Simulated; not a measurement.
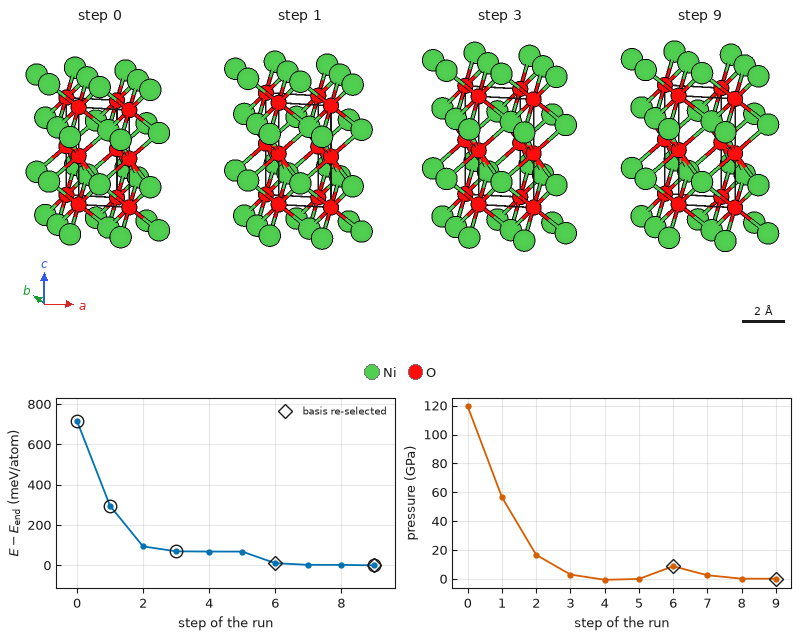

Frames of a relaxation of a crystal of NiO (a generated structure, set up in P6_3/mmc) (coarse preliminary run), marked on the history of the run. Style: ball-and-stick. Shown: the cell of the calculation, slightly off an axis.

These are results of DFT PBE, scalar-relativistic, plane waves, PAW, not measurements. Set-up: plane-wave cutoff 420 eV; k-point mesh 6 × 6 × 4; occupations gaussian; smearing width 0.1 eV; collinear spin; cell and atoms relaxed; force threshold 0.04 eV/Å; at most 70 steps.

What happens along the run?

The atoms keep their places relative to the cell (all moves are under 0.005 Å). Cell: a = b 2.554 → 2.845 Å (+11.4 %), c 4.795 → 5.362 Å (+11.8 %). Volume +38.7 %. Among the contacts that change: Ni–O 1.900 → 2.120 Å. The space group stays P6_3/mmc (No. 194). The energy falls by 717 meV per atom in 7 accepted moves (9 points after the start). All forces vanish by symmetry, so only the cell relaxes. The pressure goes from 119.45 to 0.11 GPa. At 2 points the geometry stayed and the basis and grid were re-selected for the new cell (energy shift of 57.5 meV per atom at most each time). The program noted that the starting moments weren't kept. The run may lie on a higher electronic state than the lowest, so the end point isn't shown to be the ground-state structure. Energy changes below include the shifts from bases selected anew. From step 0 to 1: volume +11.6 %, energy −422 meV per atom. From step 1 to 3: volume +17.3 %, energy −226 meV per atom. From step 3 to 9: volume +5.9 %, energy −69.6 meV per atom.

| step | E − E(0), meV/atom | pressure, GPa | volume, Å³/atom | note |
| --- | --- | --- | --- | --- |
| 0 | 0.00 | 119.45 | 6.773 |  |
| 1 | -421.57 | 56.57 | 7.560 |  |
| 2 | -622.95 | 16.65 | 8.435 |  |
| 3 | -647.32 | 3.02 | 8.869 |  |
| 4 | -648.49 | -0.62 | 9.005 |  |
| 5 | -648.62 | -0.02 | 8.987 |  |
| 6 | -706.15 | 8.75 | 8.987 | same geometry, new basis |
| 7 | -714.42 | 2.53 | 9.271 |  |
| 8 | -714.66 | 0.16 | 9.394 |  |
| 9 | -716.96 | 0.11 | 9.394 | same geometry, new basis |

Limits of the set-up: the k-point mesh may be coarse for a cell with partly filled bands.

The PBE cell relaxation behind this (4 atoms in its input) needed 57 s (wall time) on one thread of Arm Neoverse V1, with a peak memory of 0.37 GiB. The command was `dft run input.yaml --threads 1 --pin off --max-ram 2560MiB --backend cpu --events-out ev --progress --plain --runs-dir out`. The host was shared with other jobs. The program was a development build.
